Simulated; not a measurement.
# Geometry relaxation, with input and output: TiSi2 (part 3 of 3)

Continued. System: TiSi2 (Pmmm, 3 atoms in the cell). Method: DFT PBE, scalar-relativistic, plane waves, PAW, no spin polarisation; cutoff 420 eV, 18×12×10 k-mesh, Gaussian smearing of 0.1 eV. The structure was made by a generator, so it may or may not be a known phase.

Geometry of the input (Å; fractional positions):
```
2.6693  0.0000  0.0000
0.0000  3.7688  0.0000
0.0000  0.0000  5.1077
Ti 0.5000  0.0000  0.5000
Si 0.0000  0.5000  0.7627
Si 0.0000  0.5000  0.2373
```

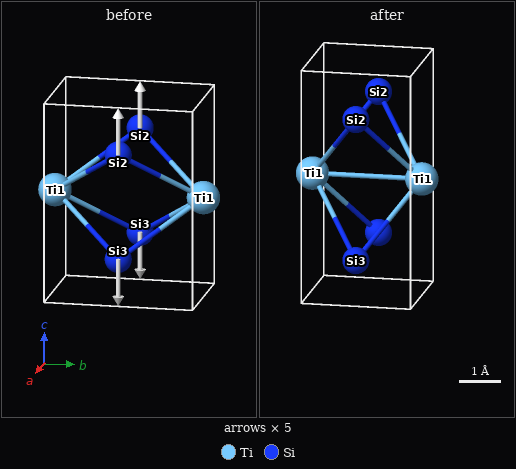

**Figure 1.** Before (left) and after (right) the relaxation, at one scale (ball-and-stick view of the cell of the calculation, seen slightly off an axis). The white arrows give the displacements (without the part carried along by the change of the cell), magnified 5 times. The largest moves relative to the cell, 0.24 Å, are those of Si2 and Si3. Ti stays in place. The volume changes by −10.8 %, with a 2.669 → 2.764 Å (+3.5 %), b 3.769 → 2.773 Å (−26.4 %), c 5.108 → 5.982 Å (+17.1 %). Distances before and after: Ti1–Ti1 3.769 → 2.773 Å, Si2–Si3 2.424 → 2.357 Å. Among the angles that change: Ti1–Si3–Ti1 89.7° → 62.6°, Ti1–Si3–Ti1 119.7° → 94.4°, Ti1–Si3–Si2 120.2° → 132.8°. The space group (tolerance 0.01 Å) goes from Pmmm (No. 47) to P4/mmm (No. 123). The energy falls by 137 meV per atom in 12 geometry steps. Largest force component: 0.021 eV/Å at the start, 0.00022 eV/Å at the end. The pressure goes from 0.06 to 0.00 GPa. The line search rejected the trial step at point 7 (counted from 0) and went back. The energy change given includes the shifts at the re-selections in mid-walk, which come without any move. A last SCF at the same geometry on a re-selected plane-wave basis shifts the energy by next to nothing (0.0 meV per atom). (Atoms are counted from 1 in the order of the input.)

```
basis re-selected at this cell: Δ(F+E_penalty+E_count) = -1.264e-5 eV, ΔP = +0.000 GPa vs the last step (what re-selecting the basis moved, of the pressure what is left beyond the Pulay correction that the steps carried, after the strain that the cell walked since its last selection, with what the two solves' SCF thresholds leave and, on support functions, any second-order correction that the steps lacked; it is no measure of the basis error at this ecutwfc). This SCF's stress stands 1.58e-3 GPa from its target on what of the cell is left free (relax.cell.stress_tol is 5.00e-2 GPa) and its largest allowed force component is 2.24e-4 eV/Å (relax.f_tol is 1.00e-2 eV/Å): within both
SCF converged after 6 iterations
Free energy (F): -3772.434140 eV
Harris-Foulkes:  -3772.434140 eV  (|F-HF|=1.82e-12)
Internal energy: -3772.430288 eV  (E = F + TS)
E sigma→0 (E₀):  -3772.432214 eV
Entropy (-TS):   -0.003851 eV (-1.284 meV/atom)
Fermi energy:    11.727075 eV
--- Per-component energies (eV) ---
  E_band       = -131.070510
  E_kinetic    = 358.061452
  E_local      = -1339.543364  (includes V_loc(G=0)·N_el)
  E_nonlocal   = 58.906683
  E_hartree    = 593.520864
  E_xc         = -210.422984
  E_vxc        = -219.005004  (∫ρ·V_xc dr)
  E_paw        = -2073.408838  (= ΣΔE_a)
  E_vpaw       = -176.532146  (= ΣTr[D̂ρ^β])
  E_aug_tail   = 0.000137  (compensation charges beyond the density's cutoff)
  E_ewald      = -1159.544237
  E_smearing   = -0.003851  (= −TS)
  E_closure    = 0.000000  (closes the sum)
  Σ components = -3772.434140   (vs F -3772.434140, Δ=0.00e0)
--- Forces (eV/Å), atoms counted from 1 ---
  atom   1  Ti     0.00000000     0.00000000     0.00000000
  atom   2  Si     0.00000000     0.00000000     0.00022414
  atom   3  Si     0.00000000    -0.00000000    -0.00022414
  max |Σ_I F_I| component: 1.26e-29 eV/Å
--- Stress (GPa, compression-positive) ---
        0.001082       0.000000      -0.000000
        0.000000      -0.001097      -0.000000
       -0.000000      -0.000000      -0.001582
  P = ⅓ Tr σ = -0.0005 GPa (-0.005 kbar)
--- Band table (eV; the first three rows and the last of 420) ---
  k-point 0: bands = ["-44.9302", "-21.3459", "-20.8964", "-20.8921", "-0.6869", "2.6613", "5.2118", "10.3690", "10.9867", "13.0973", "13.1427", "14.9325", "15.1064", "16.5277"]
  k-point 1: bands = ["-44.9302", "-21.3459", "-20.8964", "-20.8921", "-0.6511", "2.4825", "5.4490", "10.3704", "10.8612", "13.0868", "13.1327", "14.9326", "15.0461", "16.5955"]
  k-point 2: bands = ["-44.9302", "-21.3460", "-20.8964", "-20.8921", "-0.5475", "2.0841", "6.0239", "10.3740", "10.4962", "13.0600", "13.1072", "14.9126", "14.9326", "16.7929"]
  k-point 419: bands = ["-44.7813", "-21.4064", "-21.3923", "-21.1874", "6.3656", "6.7065", "7.5510", "7.5757", "10.0493", "10.0900", "11.9320", "12.7438", "12.7543", "13.2851"]
--- Relaxed structure (13 steps of the walk, 12 accepted, 2 SCFs on fresh bases) ---
  F+E_penalty+E_count = -3772.43413951 eV   max|allowed force component| = 2.241e-4 eV/Å   (the final SCF, on the basis selected at the relaxed cell)
  cell:  # Å, volume = 45.8398 Å³
    - [2.763537377120841, 4.7016333084257755e-33, -1.272187820125876e-32]
    - [2.342884538419332e-32, 2.7728666230685373, -8.395296083646318e-33]
    - [-2.434323639348208e-32, -1.1377817009997059e-32, 5.982024312835765]
  atoms:
    - { symbol: Ti, position: [0.5, -9.276365043581661e-35, 0.49999999999999994] }
    - { symbol: Si, position: [4.422081843232643e-33, 0.49999999999999994, 0.8029968113374729] }
    - { symbol: Si, position: [-3.875266660212889e-33, 0.49999999999999994, 0.1970031886625271] }
```

## Trajectory as extended XYZ (Å, eV, eV/Å), 15 frames, from step=1 to step=15
```
3
Lattice="2.6693 0.0000 0.0000 0.0000 3.7688 0.0000 0.0000 0.0000 5.1077" Properties=species:S:1:pos:R:3:forces:R:3 step=1 energy=-3772.02282 pressure_GPa=0.06
Ti    1.3347    0.0000    2.5539    0.0000   0.0000   0.0000
Si    0.0000    1.8844    3.8959    0.0000   0.0000   0.0208
Si    0.0000    1.8844    1.2119    0.0000   0.0000  -0.0208
3
Lattice="2.6702 0.0000 0.0000 0.0000 3.7617 0.0000 0.0000 0.0000 5.1159" Properties=species:S:1:pos:R:3:forces:R:3 step=2 energy=-3772.02311 pressure_GPa=0.02
Ti    1.3351    0.0000    2.5580    0.0000   0.0000   0.0000
Si    0.0000    1.8809    3.9040    0.0000   0.0000   0.0274
Si    0.0000    1.8809    1.2119    0.0000   0.0000  -0.0274
3
Lattice="2.6873 0.0000 0.0000 0.0000 3.5779 0.0000 0.0000 0.0000 5.2703" Properties=species:S:1:pos:R:3:forces:R:3 step=3 energy=-3772.02823 pressure_GPa=-0.04
Ti    1.3436    0.0000    2.6352    0.0000   0.0000   0.0000
Si    0.0000    1.7890    4.0934    0.0000   0.0000  -0.2545
Si    0.0000    1.7890    1.1769    0.0000   0.0000   0.2545
3
Lattice="2.6958 0.0000 0.0000 0.0000 3.3940 0.0000 0.0000 0.0000 5.4718" Properties=species:S:1:pos:R:3:forces:R:3 step=4 energy=-3772.06093 pressure_GPa=-0.95
Ti    1.3479    0.0000    2.7359    0.0000   0.0000   0.0000
Si    0.0000    1.6970    4.2910    0.0000   0.0000  -0.0755
Si    0.0000    1.6970    1.1808    0.0000   0.0000   0.0755
3
Lattice="2.6915 0.0000 0.0000 0.0000 3.2101 0.0000 0.0000 0.0000 5.6424" Properties=species:S:1:pos:R:3:forces:R:3 step=5 energy=-3772.11521 pressure_GPa=-0.74
Ti    1.3458    0.0000    2.8212    0.0000   0.0000   0.0000
Si    0.0000    1.6051    4.4688    0.0000   0.0000  -0.0830
Si    0.0000    1.6051    1.1736    0.0000   0.0000   0.0830
3
Lattice="2.7020 0.0000 0.0000 0.0000 3.0264 0.0000 0.0000 0.0000 5.7919" Properties=species:S:1:pos:R:3:forces:R:3 step=6 energy=-3772.24737 pressure_GPa=-0.58
Ti    1.3510    0.0000    2.8959    0.0000   0.0000   0.0000
Si    0.0000    1.5132    4.6156    0.0000   0.0000   0.2041
Si    0.0000    1.5132    1.1763    0.0000   0.0000  -0.2041
3
Lattice="2.7347 0.0000 0.0000 0.0000 2.8428 0.0000 0.0000 0.0000 5.9041" Properties=species:S:1:pos:R:3:forces:R:3 step=7 energy=-3772.40207 pressure_GPa=0.38
Ti    1.3673    0.0000    2.9520    0.0000   0.0000   0.0000
Si    0.0000    1.4214    4.7445    0.0000   0.0000  -0.2338
Si    0.0000    1.4214    1.1596    0.0000   0.0000   0.2338
3
Lattice="2.8021 0.0000 0.0000 0.0000 2.6636 0.0000 0.0000 0.0000 5.9604" Properties=species:S:1:pos:R:3:forces:R:3 step=8 energy=-3772.35654 pressure_GPa=4.14 accepted=F
Ti    1.4011    0.0000    2.9802    0.0000   0.0000   0.0000
Si    0.0000    1.3318    4.7670    0.0000   0.0000   0.5434
Si    0.0000    1.3318    1.1934    0.0000   0.0000  -0.5434
3
Lattice="2.7607 0.0000 0.0000 0.0000 2.7628 0.0000 0.0000 0.0000 6.0199" Properties=species:S:1:pos:R:3:forces:R:3 step=9 energy=-3772.41189 pressure_GPa=-1.02
Ti    1.3803    0.0000    3.0099    0.0000   0.0000   0.0000
Si    0.0000    1.3814    4.8553    0.0000   0.0000  -0.4128
Si    0.0000    1.3814    1.1645    0.0000   0.0000   0.4128
3
Lattice="2.7646 0.0000 0.0000 0.0000 2.7746 0.0000 0.0000 0.0000 5.9688" Properties=species:S:1:pos:R:3:forces:R:3 step=10 energy=-3772.42338 pressure_GPa=-0.11
Ti    1.3823    0.0000    2.9844    0.0000   0.0000   0.0000
Si    0.0000    1.3873    4.7923    0.0000   0.0000   0.0005
Si    0.0000    1.3873    1.1765    0.0000   0.0000  -0.0005
3
Lattice="2.7641 0.0000 0.0000 0.0000 2.7758 0.0000 0.0000 0.0000 5.9639" Properties=species:S:1:pos:R:3:forces:R:3 step=11 energy=-3772.42342 pressure_GPa=0.01
Ti    1.3820    0.0000    2.9819    0.0000   0.0000   0.0000
Si    0.0000    1.3879    4.7882    0.0000   0.0000  -0.0020
Si    0.0000    1.3879    1.1756    0.0000   0.0000   0.0020
3
Lattice="2.7641 0.0000 0.0000 0.0000 2.7758 0.0000 0.0000 0.0000 5.9639" Properties=species:S:1:pos:R:3:forces:R:3 step=12 energy=-3772.43375 pressure_GPa=0.36
Ti    1.3820    0.0000    2.9819    0.0000   0.0000   0.0000
Si    0.0000    1.3879    4.7882    0.0000   0.0000  -0.0050
Si    0.0000    1.3879    1.1756    0.0000   0.0000   0.0050
3
Lattice="2.7634 0.0000 0.0000 0.0000 2.7729 0.0000 0.0000 0.0000 5.9810" Properties=species:S:1:pos:R:3:forces:R:3 step=13 energy=-3772.43413 pressure_GPa=0.03
Ti    1.3817    0.0000    2.9905    0.0000   0.0000   0.0000
Si    0.0000    1.3865    4.8028    0.0000   0.0000  -0.0007
Si    0.0000    1.3865    1.1783    0.0000   0.0000   0.0007
3
Lattice="2.7635 0.0000 0.0000 0.0000 2.7729 0.0000 0.0000 0.0000 5.9820" Properties=species:S:1:pos:R:3:forces:R:3 step=14 energy=-3772.43413 pressure_GPa=-0.00
Ti    1.3818    0.0000    2.9910    0.0000   0.0000   0.0000
Si    0.0000    1.3864    4.8035    0.0000   0.0000   0.0002
Si    0.0000    1.3864    1.1785    0.0000   0.0000  -0.0002
3
Lattice="2.7635 0.0000 0.0000 0.0000 2.7729 0.0000 0.0000 0.0000 5.9820" Properties=species:S:1:pos:R:3:forces:R:3 step=15 energy=-3772.43414 pressure_GPa=-0.00
Ti    1.3818    0.0000    2.9910    0.0000   0.0000   0.0000
Si    0.0000    1.3864    4.8035    0.0000   0.0000   0.0002
Si    0.0000    1.3864    1.1785    0.0000   0.0000  -0.0002
```

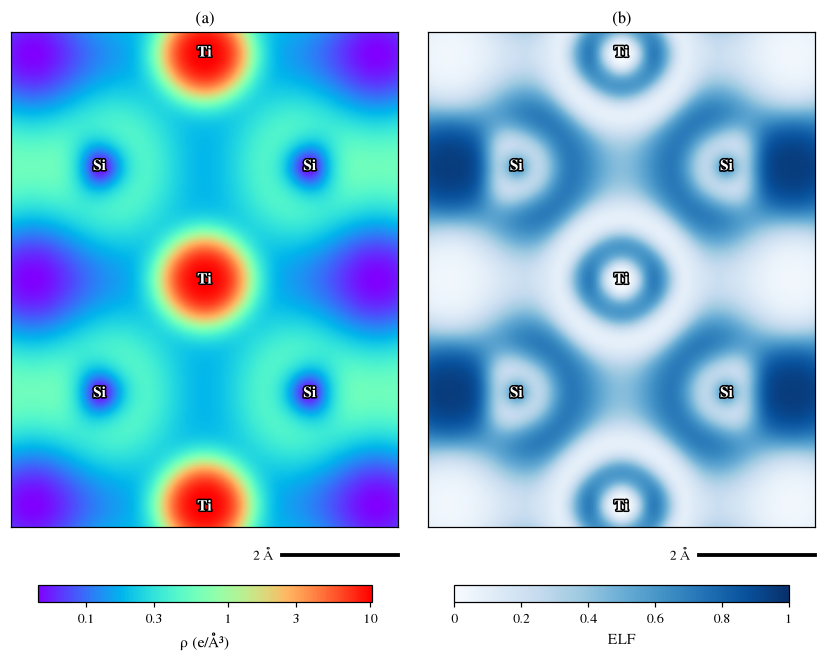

**Figure 2.** (a) valence electron density; (b) ELF on the (11̄0) plane of the conventional cell. Atoms in the plane: Ti and Si. Ti–Si (2.67 Å): the density is about 0.27 e/Å³ at the midpoint; the ELF is about 0.35 at the midpoint. Away from the nuclei the density in this plane falls to 0.05 e/Å³ at its lowest. The strong features right at Ti lie inside the PAW spheres (semicore, d or f shells) and say nothing about bonding. The fields are those of the smooth PAW valence density.

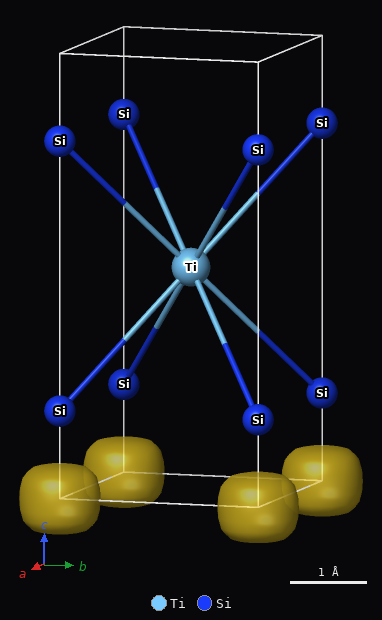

**Figure 3.** Isosurface of the electron localisation function at 0.85 (yellow), seen slightly off an axis. Core shells and regions of very low density are left out. Sticks mark near contacts. The outline is the cell set on symmetry axes. Ti–Si (2.67 Å): the ELF is about 0.35 at the midpoint.

## Key numbers

- outcome: converged
- space group (tolerance 0.01 Å): Pmmm (47) → P4/mmm (123)
- electrons treated: 20
- free energy: −3772.4341 eV
- Fermi energy: 11.727 eV
- gap on the k-point mesh: none (metallic)
- pressure: 0.00 GPa
- final volume: 45.84 Å³
- largest force (length of the vector) at the end: under 0.001 eV/Å
- final cell: a = 2.764 Å, b = 2.773 Å, c = 5.982 Å, α = 90.00°, β = 90.00°, γ = 90.00°
- wall time: 4.8 min
- peak memory: 0.57 GiB
